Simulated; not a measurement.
## Run report: InGa₃N₄, single-point calculation (part 2 of 2)

Continued. System: InGa₃N₄ (I-42m, 8 atoms in the cell). Method: DFT, HSE06, plane waves, PAW, no spin polarisation; cutoff 420 eV, 4×4×4 k-mesh, fixed occupations. The structure was built on a prototype by a generator; it need not be a known phase. The geometry comes from this level: r2SCAN.

Geometry of the input (Å; fractional positions):
```
-2.3146  2.3146  4.6006
2.3146  -2.3146  4.6006
2.3146  2.3146  -4.6006
Ga 0.7500  0.2500  0.5000
N  0.1354  0.5997  0.0000
Ga 0.5000  0.5000  0.0000
N  0.8646  0.8646  0.4643
Ga 0.2500  0.7500  0.5000
N  0.5997  0.1354  -0.0000
In 0.0000  0.0000  0.0000
N  0.4003  0.4003  0.5357
```

### Output, continued
```
  k-point 0: bands = ["-8.1542", "-7.7980", "-7.7674", "-7.7674", "-6.7446", "-6.7446", "-6.6841", "-6.6451", "-6.6050", "-6.5813", "-6.5611", "-6.5611", "-6.5243", "-6.4759", "-6.4432", "-6.3818", "-5.9122", "-5.9122", "-5.8222", "-5.4988", "-5.4910", "-3.8594", "-3.5939", "-3.5939", "2.4753", "2.6888", "3.8831", "5.1196", "5.1507", "5.1507", "5.2644", "6.2502", "6.2502", "8.8809", "8.9759", "8.9759", "11.1306", "13.3080", "16.2471", "16.2471", "16.6542", "18.7643"]
  k-point 1: bands = ["-7.9473", "-7.7960", "-7.7909", "-7.7617", "-6.7208", "-6.6663", "-6.6646", "-6.6171", "-6.6131", "-6.5883", "-6.5557", "-6.5058", "-6.4989", "-6.4647", "-6.4345", "-6.3841", "-5.9660", "-5.9204", "-5.8013", "-5.4841", "-5.4754", "-4.0836", "-3.9383", "-3.7027", "2.2212", "2.2971", "3.2485", "4.5754", "5.6333", "6.1070", "6.2275", "6.5794", "7.2179", "7.2654", "7.9389", "8.7663", "13.4392", "14.8709", "16.3624", "16.4923", "16.9938", "17.1862"]
  k-point 2: bands = ["-7.8571", "-7.8500", "-7.8012", "-7.7491", "-6.7115", "-6.6841", "-6.6825", "-6.6695", "-6.6191", "-6.5596", "-6.5285", "-6.5035", "-6.4981", "-6.4197", "-6.4149", "-6.1485", "-6.0220", "-5.9958", "-5.4645", "-5.4556", "-4.7663", "-4.5363", "-4.4032", "-4.2040", "1.6314", "1.8575", "3.3095", "3.6434", "5.6114", "5.7160", "7.5592", "7.7398", "7.8292", "7.9891", "8.2498", "8.2533", "14.2994", "14.4751", "16.2565", "16.3380", "17.0822", "17.5402"]
  k-point 12: bands = ["-7.8517", "-7.8233", "-7.7858", "-7.7858", "-6.6964", "-6.6964", "-6.6415", "-6.6334", "-6.5916", "-6.5601", "-6.5293", "-6.5293", "-6.4683", "-6.4230", "-6.3804", "-6.2024", "-5.8779", "-5.8560", "-5.8560", "-5.5003", "-5.4005", "-5.2929", "-3.8835", "-3.8835", "2.3952", "2.9600", "5.1955", "5.3012", "6.0302", "6.1239", "6.1239", "6.6009", "7.0960", "7.0960", "7.7971", "7.7971", "13.3704", "13.3704", "14.0314", "14.3616", "17.0755", "17.1501"]
```

### File rho_z.tsv
```
# z_ang	rho[e/angstrom^3]
# format = dft-planar-average/11
# lattice	-2.314626866	2.314626866	4.600601359
# lattice	2.314626866	-2.314626866	4.600601359
# lattice	2.314626866	2.314626866	-4.600601359
# sites	8
# site	31	0.000000000	2.314626866	2.300300679
# site	7	1.074733680	-1.074733680	3.381653755
# site	31	0.000000000	0.000000000	4.600601359
# site	7	1.074733680	1.074733680	5.819548963
# site	31	2.314626866	0.000000000	2.300300679
# site	7	-1.074733680	1.074733680	3.381653755
# site	49	0.000000000	0.000000000	0.000000000
# site	7	1.239893186	1.239893186	1.218947604
0.000000	1.319788e0
0.141157	1.270780e0
0.282314	1.140205e0
0.423471	9.669216e-1
0.564628	7.905691e-1
0.705786	6.365083e-1
0.846943	5.143180e-1
0.988100	4.238739e-1
1.129257	3.614149e-1
1.270414	3.230230e-1
1.411571	3.059130e-1
1.552728	3.085737e-1
1.693885	3.312227e-1
1.835042	3.773219e-1
1.976200	4.552304e-1
2.117357	5.778215e-1
2.258514	7.565478e-1
2.399671	9.873166e-1
2.540828	1.234459e0
2.681985	1.430769e0
2.823142	1.506271e0
2.964299	1.430769e0
3.105456	1.234459e0
3.246614	9.873166e-1
3.387771	7.565478e-1
3.528928	5.778215e-1
3.670085	4.552304e-1
3.811242	3.773219e-1
3.952399	3.312227e-1
4.093556	3.085737e-1
4.234713	3.059130e-1
4.375870	3.230230e-1
4.517028	3.614149e-1
4.658185	4.238739e-1
4.799342	5.143180e-1
4.940499	6.365083e-1
5.081656	7.905691e-1
5.222813	9.669216e-1
5.363970	1.140205e0
5.505127	1.270780e0
```

### File v_z.tsv
```
# z_ang	v_es[eV]	v_tot[eV]
# format = dft-planar-average/11
# xc	hse06
# density_cutoff_ev	1680
# datasets	Ga=:simpson_from_first_knot:soft:fock:shift=0	N=:simpson_from_first_knot:soft:fock:shift=0	In=:simpson_from_first_knot:soft:fock:shift=0
# lattice	-2.314626866	2.314626866	4.600601359
# lattice	2.314626866	-2.314626866	4.600601359
# lattice	2.314626866	2.314626866	-4.600601359
# sites	8
# site	31	0.000000000	2.314626866	2.300300679
# site	7	1.074733680	-1.074733680	3.381653755
# site	31	0.000000000	0.000000000	4.600601359
# site	7	1.074733680	1.074733680	5.819548963
# site	31	2.314626866	0.000000000	2.300300679
# site	7	-1.074733680	1.074733680	3.381653755
# site	49	0.000000000	0.000000000	0.000000000
# site	7	1.239893186	1.239893186	1.218947604
0.000000	1.484903e0	-8.348007e0
0.141157	1.627919e0	-8.172893e0
0.282314	2.048838e0	-7.665153e0
0.423471	2.720750e0	-6.870044e0
0.564628	3.592639e0	-5.848904e0
0.705786	4.591747e0	-4.674385e0
0.846943	5.631284e0	-3.435707e0
0.988100	6.615534e0	-2.244111e0
1.129257	7.434336e0	-1.235319e0
1.270414	7.977704e0	-5.446724e-1
1.411571	8.184152e0	-2.517663e-1
1.552728	8.085841e0	-3.328047e-1
1.693885	7.736065e0	-7.313739e-1
1.835042	7.160814e0	-1.406294e0
1.976200	6.428642e0	-2.266120e0
2.117357	5.631888e0	-3.197030e0
2.258514	4.851859e0	-4.104977e0
2.399671	4.160970e0	-4.912509e0
2.540828	3.620466e0	-5.552745e0
2.681985	3.276638e0	-5.966962e0
2.823142	3.158703e0	-6.110712e0
2.964299	3.276638e0	-5.966962e0
3.105456	3.620466e0	-5.552745e0
3.246614	4.160970e0	-4.912509e0
3.387771	4.851859e0	-4.104977e0
3.528928	5.631888e0	-3.197030e0
3.670085	6.428642e0	-2.266120e0
3.811242	7.160814e0	-1.406294e0
3.952399	7.736065e0	-7.313739e-1
4.093556	8.085841e0	-3.328047e-1
4.234713	8.184152e0	-2.517663e-1
4.375870	7.977704e0	-5.446724e-1
4.517028	7.434336e0	-1.235319e0
4.658185	6.615534e0	-2.244111e0
4.799342	5.631284e0	-3.435707e0
4.940499	4.591747e0	-4.674385e0
5.081656	3.592639e0	-5.848904e0
5.222813	2.720750e0	-6.870044e0
5.363970	2.048838e0	-7.665153e0
5.505127	1.627919e0	-8.172893e0
```

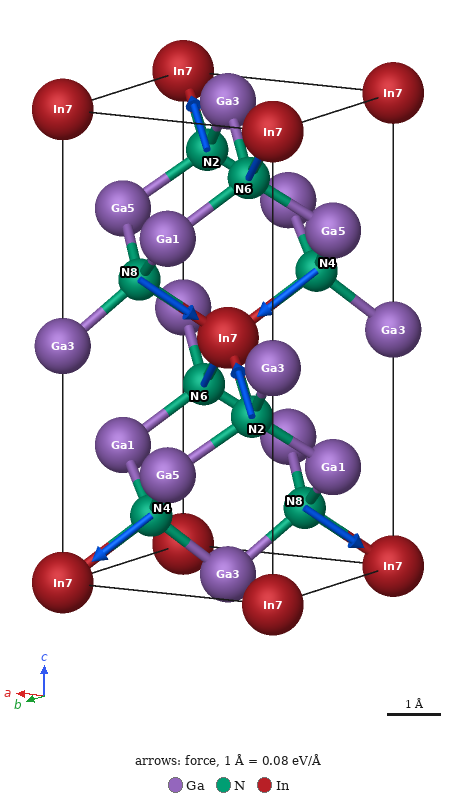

**Figure 1.** Forces on the atoms as blue arrows (ball-and-stick view of the cell 2 times as large as that of the calculation, set on its symmetry axes, seen at an oblique angle; atoms are numbered from 1 in the order of the input). The largest act on all 4 N atoms (0.12 eV/Å). The geometry is not a stationary point of this energy.

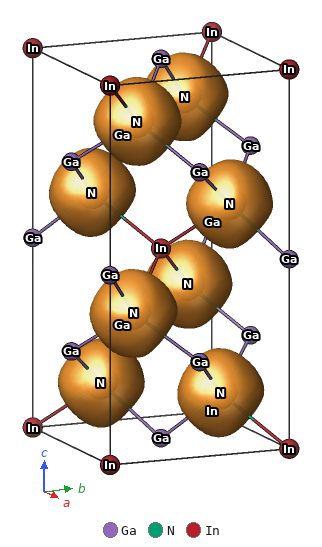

**Figure 2.** Isosurface of the ELF at 0.6 (orange), seen slightly off an axis. Only the valence region is drawn (cores and ρ < 0.01 e/Å³ removed). Sticks mark near contacts. The outline is the cell set on symmetry axes. Profiles from the grid: Ga–N (1.95 Å): the ELF is about 0.50 at the midpoint. In–N (2.14 Å): the ELF is about 0.25 at the midpoint. The fields are those of the smooth PAW valence density.

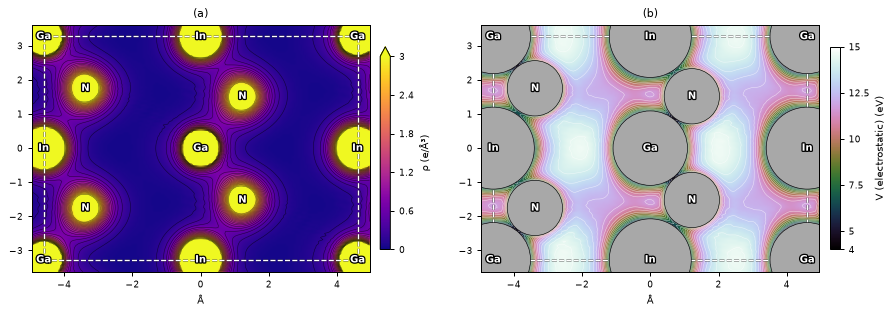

**Figure 3.** (a) valence pseudo-density; (b) electrostatic potential (local pseudopotential plus Hartree) felt by an electron on the (11̄0) plane of the conventional cell. Grey discs, where drawn, cover atomic cores. Atoms in the plane: Ga, N and In. Ga–N (1.95 Å): ρ is about 0.74 e/Å³ halfway. In–N (2.14 Å): ρ at the midpoint is about 0.61 e/Å³. Away from the nuclei the density in this plane falls to 0.04 e/Å³ at its lowest. Outside the cores the potential energy rises away from the atoms and is highest about 1.6 Å from the nearest atoms; outside the discs it spans about 10 eV, and its zero is arbitrary.

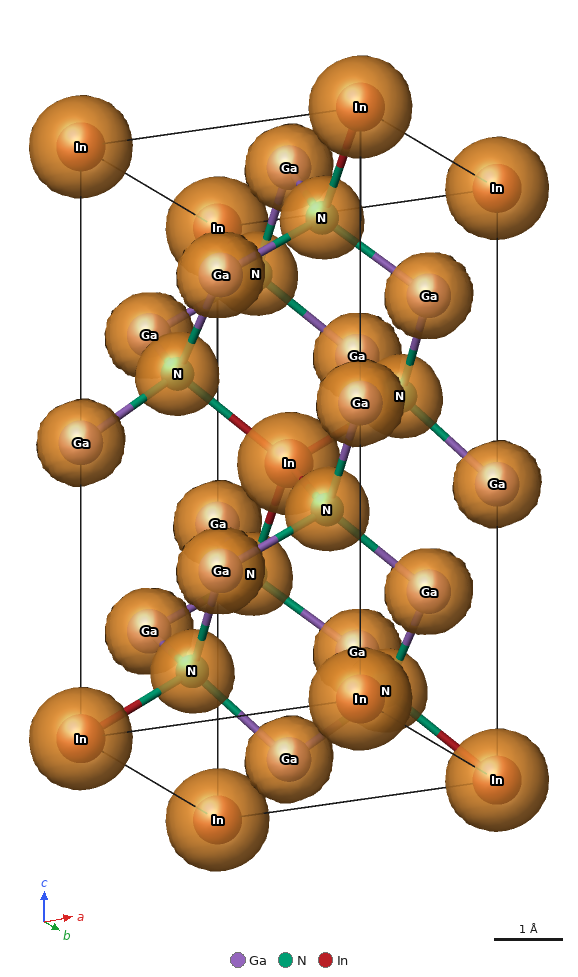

**Figure 4.** Isosurface of the valence charge density (pseudo) at 1.5 e/Å³ (orange), seen at an oblique angle. Sticks mark near contacts. The outline is the cell set on symmetry axes. At this value the density breaks into separate islands; it holds about 60 % of the electrons treated as valence (semicore included). It is pinched off along the Ga–N (1.95 Å) and In–N (2.14 Å) contacts. On the grid the lowest density along these lines, outside the cores, is 0.72 e/Å³ (Ga–N, 1.95 Å) and 0.61 e/Å³ (In–N, 2.14 Å).

### Summary

```tsv
quantity	value
outcome	converged
space group (tolerance 0.01 Å)	I-42m (121)
electrons treated	72
free energy	−18490.3347 eV
Fermi energy	8.976 eV
gap on the k-point mesh	2.15 eV
pressure	−0.50 GPa
largest force (length of the vector)	0.116 eV/Å
hardware	4 threads of Arm Neoverse V1, 24 GiB of memory available, shared host
wall time	1.8 min (CPU time 6.6 min)
peak memory	1.8 GiB
```

### Notes

The program warns: the exchange loop's threshold is looser than advised for the stress; the SCF threshold is looser than advised for the printed stress.
